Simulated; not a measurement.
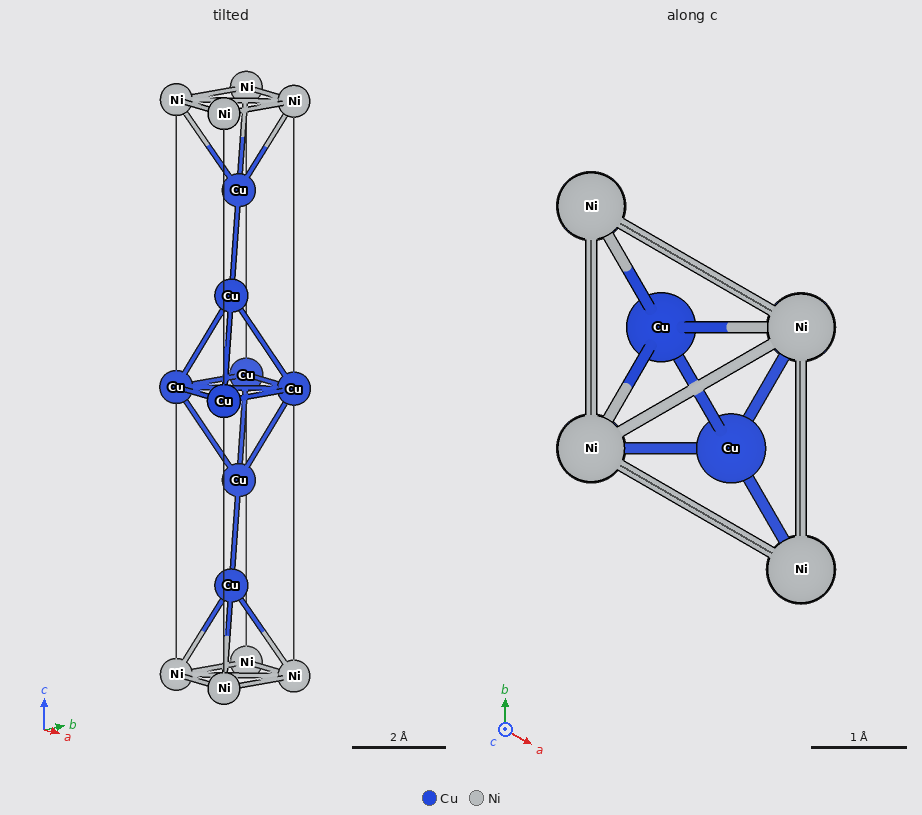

The crystal in a ball-and-stick representation, seen slightly off an axis and along the c axis. The conventional unit cell is drawn as a box. Cell: a = 2.55 Å, b = 2.55 Å, c = 12.50 Å, α = 90.00°, β = 90.00°, γ = 120.00°.

Provenance: a structure type filled with these elements by a generator (whether the compound takes this form wasn't checked). Earlier steps of the study, as a rule a relaxation of our own, may have changed the cell and positions, so they can lie some per cent off the listed ones. It went into a calculation with the program.

What structure is drawn here?

Answer. The formula is Cu$_{5}$Ni. The structure has P-3m1 (No. 164) symmetry and a primitive hexagonal lattice. It has 6 atoms to the cell (5 Cu, 1 Ni). Each Ni atom is coordinated by six Cu and six Ni in a cuboctahedral arrangement (about 2.5 Å to Cu, 2.5 Å to Ni). Cu takes three kinds of site: 2d with nine Cu and three Ni in a cuboctahedral arrangement (about 2.6 Å to Cu, 2.5 Å to Ni); 2d with twelve Cu in a cuboctahedral arrangement at about 2.5 Å; 1b with twelve Cu in a cuboctahedral arrangement at about 2.5 Å. The bonds build a three-dimensional framework.

Setup: DFT PBE, scalar-relativistic, plane waves, PAW; a kinetic-energy cutoff of 420 eV, the zone sampled with 18×18×4 points, Gaussian smearing of 0.1 eV, no spin polarisation (a spin-restricted run, not always the ground state).

Is it conducting or gapped at this level?

Answer. No gap: in this calculation bands cross the Fermi level.

What charge does Bader's analysis assign to each element?

Answer. Cu +0.01 e; Ni -0.05 e.

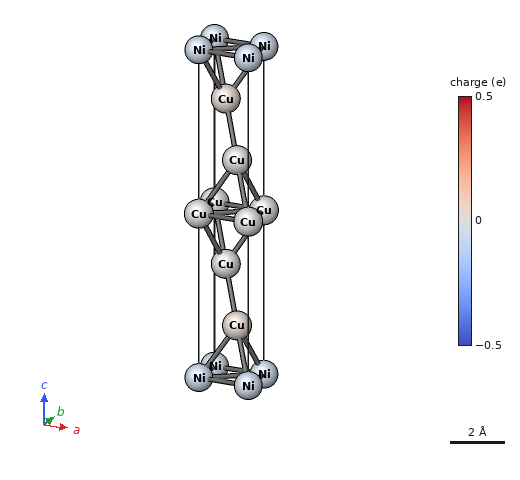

The atoms coloured by those charges. The run's cell of 6 atoms is drawn.

Does the calculation find this structure at rest?

Answer. Yes. All forces vanish to within 0.01 eV/Å. The pressure is 0.0 GPa, close to zero.

Timing: the PBE single point behind this (6 atoms in its input) needed 4.9 min (wall time) on one thread of Intel Xeon at 2.5 GHz (Skylake/Cascade Lake), with a peak memory of 0.99 GiB. Launch command: `dft run input.yaml --threads 1 --pin off --max-ram 2560MiB --backend cpu --events-out ev --progress --plain --runs-dir out`. The host was shared, so the time is rough. The program was a development build.
